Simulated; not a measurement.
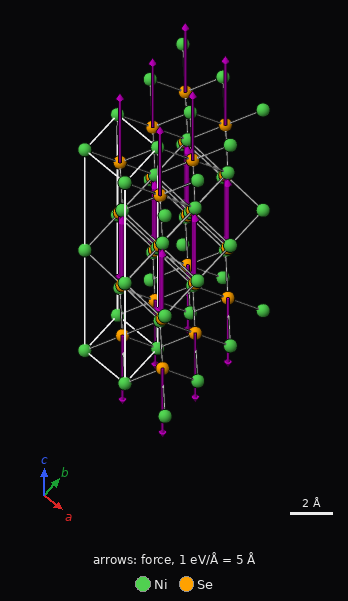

Starting geometry of solid NiSe (a generated structure, set up in P6_3/mmc) with the computed forces as purple arrows. A ball-and-stick model of the cell of the calculation, repeated 2 × 3 × 1 with one cell outlined, seen from a free direction.

Case: stacking ABAC.

These are results of DFT PBE, scalar-relativistic, plane waves, PAW, not measurements. Settings: plane-wave cutoff 420 eV; k-point mesh 12 × 12 × 3; occupations gaussian; smearing width 0.1 eV; no spin polarisation; cell and atoms relaxed; force threshold 0.01 eV/Å; at most 45 steps.

What follows when this structure is relaxed?

Answer. It isn't relaxed: the largest force vector, on Se atoms, is 0.80 eV/Å. The atoms end up moving mostly along the starting forces (cosine between the two patterns 1.00). The largest moves relative to the cell, 0.053 Å, are those of Se atoms. Ni stays in place. The volume changes by +0.7 %, with a = b 3.524 → 3.386 Å (−3.9 %), c 11.523 → 12.573 Å (+9.1 %). Some distances before and after: Se–Se 2.881 → 3.250 Å, Ni–Se 2.493 → 2.542 Å, Ni–Se 2.493 → 2.476 Å. Among the angles between lasting bonds that change: Se–Ni–Se 70.6° → 79.5°, Ni–Se–Ni 90.0° → 83.5°, Se–Ni–Se 90.0° → 83.5°. The space group stays P6_3/mmc (No. 194). After 5 accepted moves (7 points after the start) the energy has fallen by 36.0 meV per atom. The largest force component goes from 0.8 to 0.00039 eV/Å. The pressure goes from 2.50 to 0.01 GPa. The SCF was repeated twice at an unchanged geometry on a basis and grid sized afresh for the cell, which shifted the energy by 0.2 meV per atom at most. The run took 31 s on 2 threads of AMD EPYC 9R45 96-Core Processor (Zen 5) (shared host), peak memory 0.71 GiB.
